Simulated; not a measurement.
System: CdI2-type MgI2, space group P-3m1, 3 atoms in the cell, relaxed with r2SCAN+rVV10; a = 4.157 Å, c = 6.873 Å (hexagonal axes). Starting point: PBE, built-in PAW set, no spin polarisation, no spin-orbit coupling, 6×6×2 k mesh, 420 eV cutoff, fixed occupations. Many-body step: G0W0 with empty bands 167, screening cutoff 80 eV and frequency treatment contour deformation.

In PBE the smallest gap over these k points is 3.54 eV, with direct gaps of 3.69 eV at Γ, 4.10 eV at M and 4.24 eV at L.

> What does G0W0 give?

Over the k points that were corrected, the smallest gap goes from 3.54 eV in PBE (Γ to L) to 5.09 eV in G0W0 (Γ to L), a change of +1.55 eV (+44 %). Counted from the valence top, the lowest empty level moves by +1.57 eV at Γ, +1.53 eV at M and +1.55 eV at L; over the 12 points that were corrected the shifts run from +1.52 to +1.74 eV: a spread of 0.22 eV on a mean of 1.62 eV, so one scissor shift describes this level only roughly. The top filled level also moves against the valence top, by −0.14 eV at K. The quasiparticle weight (renormalisation factor) lies between 0.78 and 0.82 for the top filled and first empty levels.

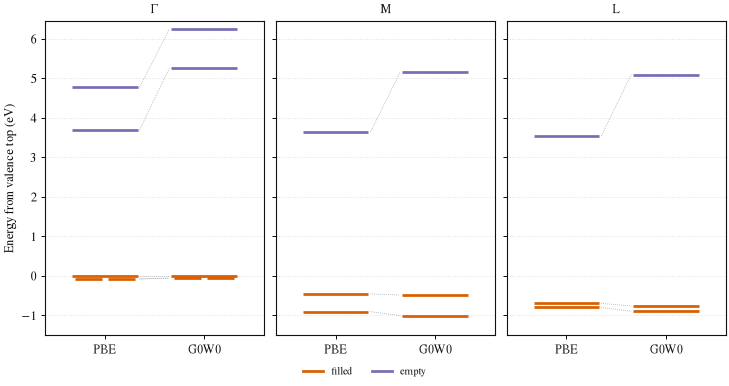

Levels at Γ, M and L in PBE and in G0W0, each set counted from its own valence top. Degenerate partners of corrected states are drawn at the same energy.

| k point | PBE direct gap (eV) | G0W0 direct gap (eV) |
| --- | --- | --- |
| Γ | 3.69 | 5.26 |
| M | 4.10 | 5.66 |
| L | 4.24 | 5.86 |

The k mesh is coarse (spacing up to 0.46 Å⁻¹), so the values aren't converged. Spin-orbit coupling is left out, which matters for I. Bands, cutoffs and mesh are finite, so these values aren't at the basis limit.

Cost: the run behind this (3 atoms in its input) took 50 s on 2 threads of AMD EPYC 9R14 (Zen 4). Launch command: `dft run input.yaml --threads 2 --pin off --max-ram 3686MiB --backend cpu --events-out ev --progress --plain --runs-dir out`. The host was shared, so the time is rough. The program was a development build.
